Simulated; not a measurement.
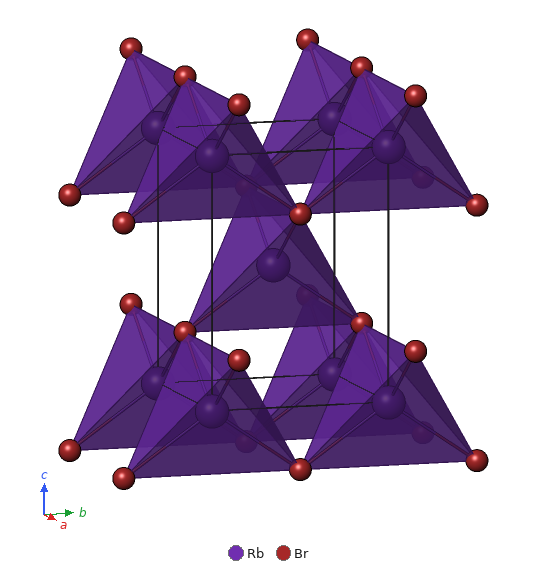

Drawn in the polyhedral manner and seen slightly off an axis. The wireframe shows the conventional unit cell. A few atoms beyond the faces are included.

RbBr, space group Imm2 (No. 44), a = 5.415 Å, b = 5.530 Å, c = 7.739 Å, α = 90.00°, β = 90.00°, γ = 90.00°. The structure was taken from a structure type filled with these elements by a generator (whether the compound takes this form wasn't checked). The cell was then strained or its atoms displaced on purpose. It was run through an electronic-structure code as a DFT input.

This one geometry was computed with an electronic-structure code (DFT, plane waves, PAW) at three levels of theory: HSE06, PBE and r2SCAN. It was relaxed with r2SCAN and then strained.

Question: How does the band gap change with the level of theory?

Answer: PBE: a gap of 4.06 eV, indirect; r2SCAN: a gap of 4.64 eV, indirect; HSE06: a gap of 5.16 eV, indirect.

Question: Collect the results in a table.

Answer:
| level | cutoff (eV) | k-mesh of the run's cell | gap (eV) | pressure (GPa) |
| --- | --- | --- | --- | --- |
| HSE06 | 420 | 4×4×4 | 5.16 | 0.1 |
| PBE | 420 | 6×6×6 | 4.06 | 0.2 |
| r2SCAN | 500 | 6×6×6 | 4.64 | 0.0 |

Gaps are taken on the k-mesh, the band path or extra points of each run.

Wall time of the runs with 2 atoms in the input: PBE single point, 4.3 s; r2SCAN single point, 11 s; HSE06 single point, 58 s. They ran on 4 threads of Arm Neoverse N1. The times give a sense of scale, and aren't a controlled comparison. The hosts were shared with other jobs. The program was a development build.
